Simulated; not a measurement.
System: HgF₂, space group Fm-3m (No. 225) (cell built by us, not taken from a database).

Input of the run:
```
crystal:
  lattice:
    - [0.0, 2.769621836, 2.769621836]
    - [2.769621836, 0.0, 2.769621836]
    - [2.769621836, 2.769621836, 0.0]
  atoms:
    - { symbol: Hg, position: [0.0, 0.0, 0.0] }
    - { symbol: F, position: [0.25, 0.25, 0.25] }
    - { symbol: F, position: [0.75, 0.75, 0.75] }
kpoints:
  mp_grid: { grid: [6, 6, 6] }
hamiltonian:
  xc: pbesol
scf:
  occupations: { method: fixed }
phonons:
  method: dfpt
  dielectric: true
  qpoints: [[0, 0, 0]]
  rigid_motions: translations
```

Run as:
```bash
dft run input.yaml --threads 2 --pin off --max-ram 2211MiB --backend cpu --events-out ev --progress --plain --runs-dir out
```

Computed with an electronic-structure code: Born effective charges by linear response at the zone centre, in units of the proton charge, Cartesian axes of the given cell; DFT, PBEsol, plane waves, PAW. Level: PBEsol, no spin polarisation.

- periodic directions: 3
- potentials: PAW
- wave cutoff: 420 eV
- k mesh: 6×6×6

Describe the result: the mean Born effective charge of each atom. The cases: Hg; F 1; F 2.

The largest in size is that of Hg, 2.73 e, and the charges add up to 0.00 e. The charges are isotropic.

| atom | mean Born effective charge (e) |
| --- | --- |
| Hg | 2.732 |
| F 1 | −1.366 |
| F 2 | −1.366 |

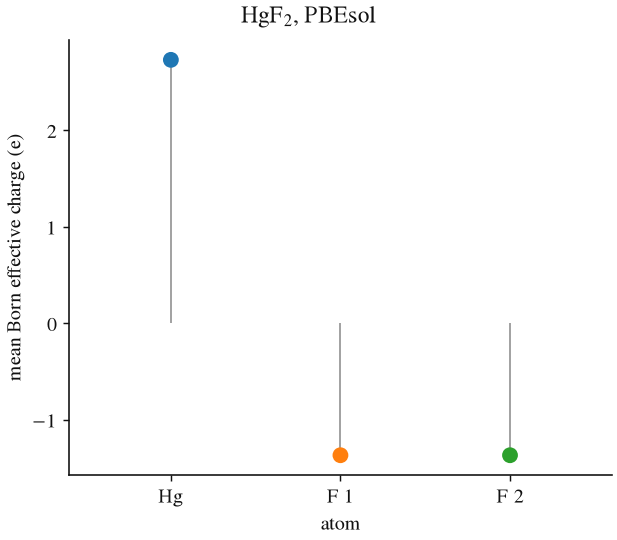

Keep in mind: response not fully shown to be converged on the k mesh.

Timing: the PBEsol phonon run behind this needed 42 s on 2 threads of Arm Neoverse N1, with a peak memory of 0.49 GiB. The host was shared with other jobs. The program was a development build.
